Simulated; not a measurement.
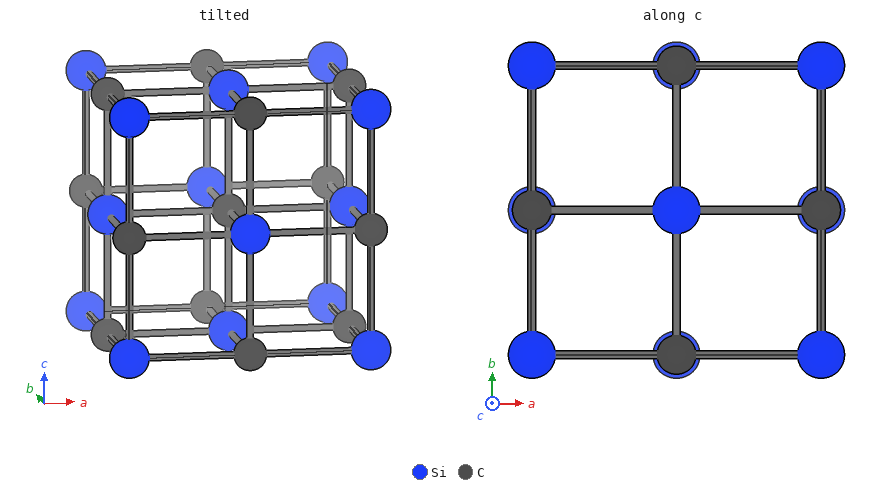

Ball-and-stick representation of a periodic structure, projected slightly off an axis and along the c axis. The conventional unit cell is outlined; an atom on or near a face, edge or corner is repeated at each equivalent position.

SiC, space group Fm-3m (No. 225), a = 4.03 Å, b = 4.03 Å, c = 4.03 Å, α = 90.00°, β = 90.00°, γ = 90.00°.

Computational set-up: DFT, PBE, plane waves, PAW, an energy cutoff of 420 eV, k-points about 0.27 Å⁻¹ apart, Fermi-Dirac smearing of 0.02 eV, no spin polarisation.

What is the electronic character?

No gap: in this calculation bands cross the Fermi level.

What is the computed pressure?

The computed pressure is 5.4 GPa (compressed: it would expand).

It derives from a structure type filled with these elements by a generator (whether the compound takes this form wasn't checked). Earlier steps of the study, as a rule a relaxation of our own, may have changed the cell and positions, so they can lie some per cent off the listed ones. It was run through an electronic-structure code as a DFT input.

At this level of theory the run's own cell isn't at rest (compressed, at 5 GPa), so its distances can differ from those at equilibrium, the more so the softer the solid.

The PBE band structure behind this (2 atoms in its input) took 0.6 s (wall time) on 2 threads of Arm Neoverse V1, with a peak memory of 0.25 GiB. The command was `dft run input.yaml --threads 2 --pin off --max-ram 2211MiB --backend cpu --events-out ev --progress --plain --runs-dir out`. The host was shared, so the time is rough. The program was a development build.
